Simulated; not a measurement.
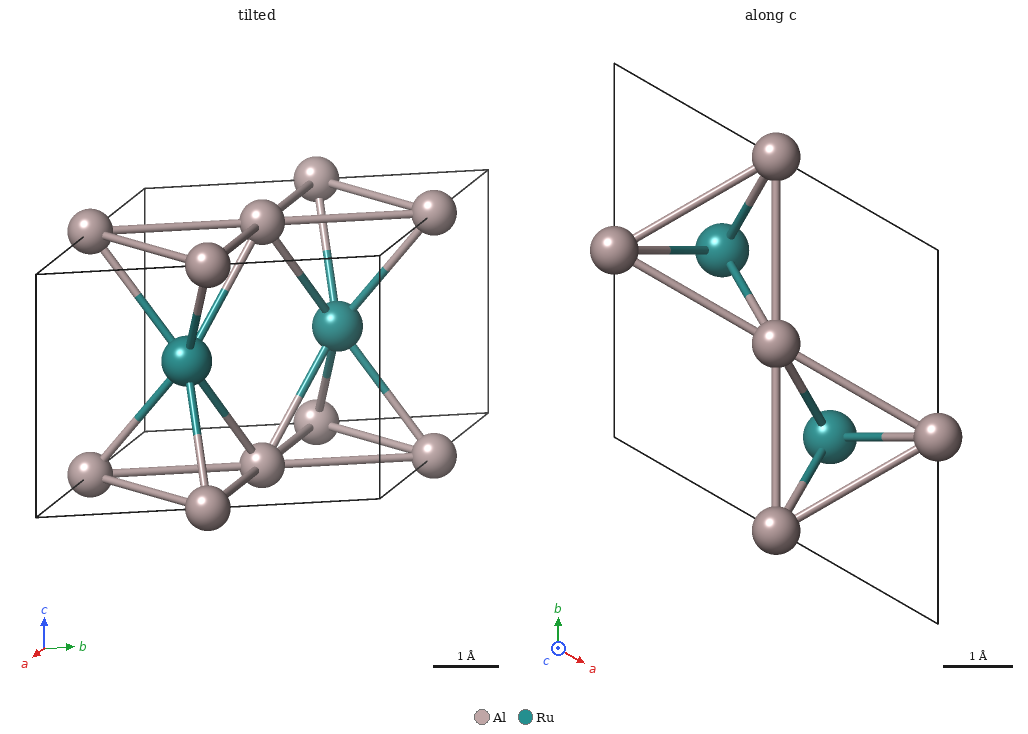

View slightly off an axis and along the c axis, drawn as a ball-and-stick model. Thin lines show the conventional unit cell, with boundary atoms drawn in all their periodic places. Cell: a = 5.44 Å, b = 5.44 Å, c = 3.89 Å, α = 90.00°, β = 90.00°, γ = 120.00°.

Source of the structure: a random cell made by a generator, so it need not be a real form of the compound. Earlier steps of the study may have refined or changed the cell and positions. It was run through an electronic-structure code as a DFT input.

Question: What is this?

Answer: It has the composition Al3Ru2. Space group P6/mmm (No. 191), lattice primitive hexagonal. Atoms per cell: 5 (3 Al, 2 Ru). Around each Al lie four Al and four Ru in a distorted cubic arrangement (about 2.7 Å to Al, 2.5 Å to Ru). Each Ru has six Al at about 2.5 Å. Not all metal-metal contacts are counted. The bonds build a three-dimensional framework.

The calculation used DFT PBE, scalar-relativistic, plane waves, PAW, with 420 eV cutoff, k-points on a 12×12×10 grid, Gaussian smearing of 0.1 eV, no spin polarisation.

Question: Is it a metal or an insulator at this level of theory?

Answer: A metal: bands cross the Fermi level.

Question: What are the atomic charges by Bader's partition?

Answer: Al +1.54 e; Ru -2.30 e.

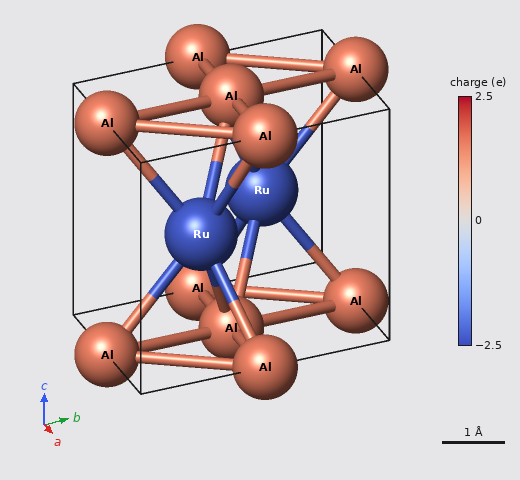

The atoms coloured by those charges. The run's cell of 5 atoms is drawn.

Question: Can this geometry be taken as optimised?

Answer: Yes. All forces vanish to within 0.01 eV/Å. The pressure is 0.0 GPa, close to zero.

Time and hardware: the PBE single point behind this (5 atoms in its input) took 3.2 min (wall time) on one thread of Intel Xeon at 2.5 GHz (Skylake/Cascade Lake), with a peak memory of 0.67 GiB. The command was `dft run input.yaml --threads 1 --pin off --max-ram 2560MiB --backend cpu --events-out ev --progress --plain --runs-dir out`. The host was shared, and the program was a development build.
